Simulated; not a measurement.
# MgS: what the fields show

```cif
data_structure
_symmetry_space_group_name_H-M 'P 1'
_symmetry_Int_Tables_number 1
_cell_length_a 4.0378
_cell_length_b 4.0378
_cell_length_c 16.3721
_cell_angle_alpha 90.000
_cell_angle_beta 90.000
_cell_angle_gamma 120.000
_cell_volume 231.16
loop_
_atom_site_label
_atom_site_type_symbol
_atom_site_fract_x
_atom_site_fract_y
_atom_site_fract_z
_atom_site_occupancy
Mg1 Mg 0.00000 0.00000 0.00037 1
S1 S 0.00000 0.00000 0.15089 1
Mg2 Mg 0.33333 0.66667 0.19959 1
S2 S 0.33333 0.66667 0.35015 1
Mg3 Mg 0.00000 0.00000 0.39881 1
S3 S 0.00000 0.00000 0.54983 1
Mg4 Mg 0.66667 0.33333 0.59936 1
S4 S 0.66667 0.33333 0.75034 1
Mg5 Mg 0.33333 0.66667 0.79985 1
S5 S 0.33333 0.66667 0.95083 1
```

Space group P3m1; a generated structure, not necessarily the stable one.

Computed with an electronic-structure code, DFT PBE, scalar-relativistic, plane waves, PAW.

The density is the valence pseudo-density of a PAW calculation; it isn't the true density close to the nuclei.

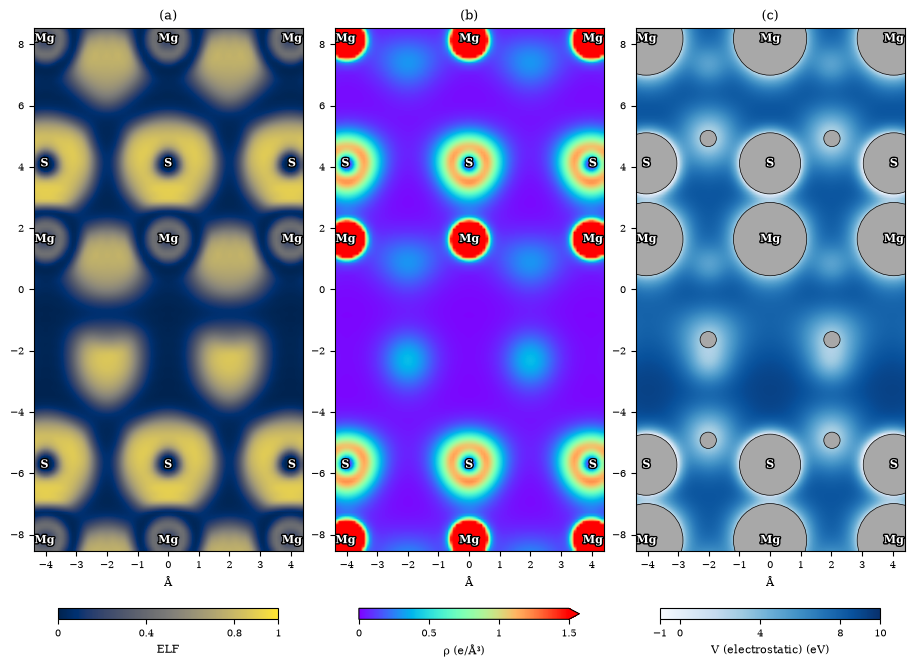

Figure 1. (a) electron localisation function; (b) valence pseudo-density; (c) electrostatic potential energy of an electron on the (100) plane of the conventional cell. Grey discs cover the atomic cores in the potential map.

**What do the fields say about this system?**

The section cuts through Mg and S sites.
Mg–S (2.46 Å): ρ is about 0.36 e/Å³ halfway; the ELF peaks at about 0.90 in the valence shell of S, 0.9 Å from its nucleus, and falls to about 0.05 next to Mg: a closed-shell, largely ionic contact.
Between the atoms the lowest density in this plane is 0.01 e/Å³.
Outside the cores the potential energy rises away from the atoms and is highest about 2.4 Å from the nearest atoms; its zero is arbitrary.

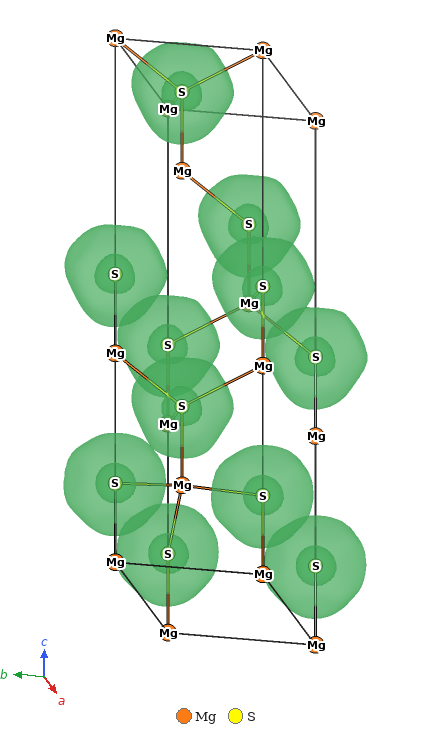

Figure 2. Isosurface of the ELF at 0.7 (green), seen at an oblique angle. Only the valence region is drawn (cores and ρ < 0.01 e/Å³ removed). Sticks mark near contacts.

**What do the ELF domains correspond to?**

At this value the surface marks out five regions wrapped around S (the valence shell of each), counted in one cell of 10 atoms. Regions shared between cells count once.

**Metal or insulator at this level of theory?**

It is gapped, with a Kohn–Sham gap of 3.4 eV on the k-point mesh, an upper bound to the gap of this method.

Timing: a run of the PBE cell relaxation behind this (10 atoms in its input) needed 4.3 min (wall time) on one thread of Arm Neoverse N1. Launch command: `dft run input.yaml --threads 1 --pin off --max-ram 2560MiB --backend cpu --events-out ev --progress --plain --runs-dir out`. The host was shared with other jobs. The program was a development build.
